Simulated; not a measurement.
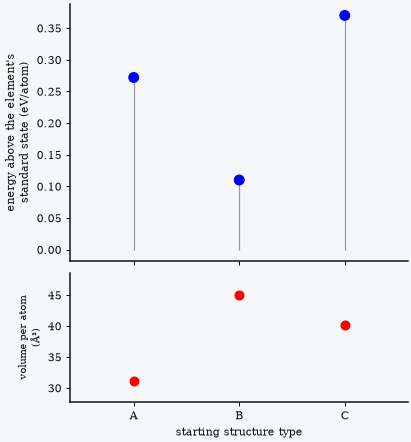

Plotted: energy above the element's standard state of each starting structure type, with the volume per atom below, for Bi. The labels are replaced by letters. In alphabetical order the cases are: dhcp; graphite type; lonsdaleite type.

How it was computed, with an electronic-structure code: a formula put on the sites of a structure type, uncorrected energy per atom over the elements' standard states (H N O F Cl as gases), plane-wave PAW DFT, cell and atoms relaxed at 0 K and 0 GPa, spin start parallel or as listed, metals to 4 meV/atom. Level: r2SCAN, no spin polarisation.

- wave cutoff: 500 eV

The names give the starting types; a cell can relax into another structure.

Q: Which letter stands for which starting structure type?

A: A: dhcp (0.272 eV/atom); B: lonsdaleite type (0.110 eV/atom); C: graphite type (0.370 eV/atom).

Caveats: a crossing between the sampled k points may be missed; odd k mesh can miss points on the zone edge.

Run times: 3 timed runs behind this (r2SCAN cell relaxation; inputs of 4 atoms) took 96 s to 4.4 min of wall time each, on one thread (processor not recorded). The program was a development build.
